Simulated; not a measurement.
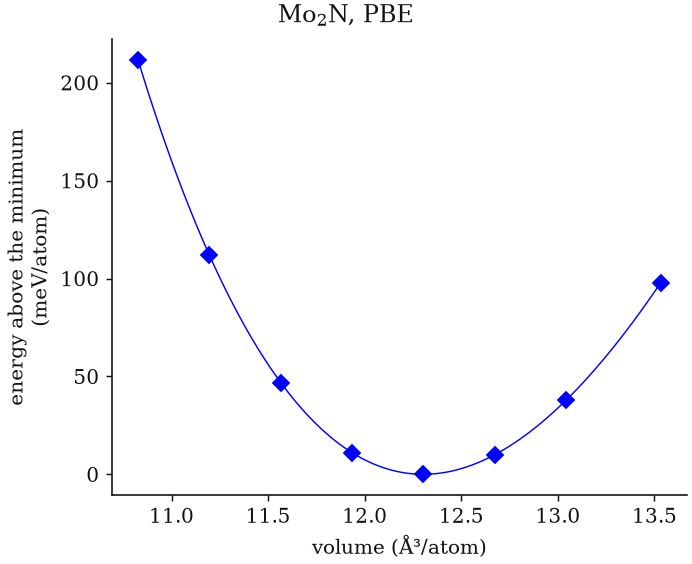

Energy above the minimum against volume for Mo₂N, space group P4/mmm (No. 123) (cell built by us, not taken from a database).

A third-order Birch–Murnaghan fit gives V0 = 12.30 Å³/atom, B0 = 304 GPa and B′ = 4.4. The energy above the minimum is 211.6 meV/atom at volume 10.827 Å³/atom and 98.0 meV/atom at 13.533 Å³/atom; the lowest computed point is at volume 12.303 Å³/atom (0.0 meV/atom), and no other minimum shows. The solid is metallic at every point.

How it was computed, with an electronic-structure code: third-order Birch-Murnaghan fit to density functional energies at scaled volumes of the given relaxed cell, shape and atoms relaxed at each volume; energies count from the fitted minimum; plane waves with PAW datasets, Γ-centred k mesh. Level: PBE, no spin polarisation.

```csv
setting,value
wave cutoff,420 eV
k mesh,16×16×12
occupations,Gaussian
smearing width,0.1 eV
```

Cell as given: a = 2.974 Å, b = 2.974 Å, c = 4.174 Å, α = 90.00°, β = 90.00°, γ = 90.00°; 3 atoms.

Note: no spin polarisation, a magnetic state may lie lower.

Wall times with 3 atoms in the input, where recorded: PBE cell relaxation, 26 s; PBE fixed-volume relaxation (7 runs), 33 to 47 s each. They ran on one thread of Arm Neoverse V2. Each time covers all that its run computed. The hosts were shared, so the times are rough. The program was a development build.
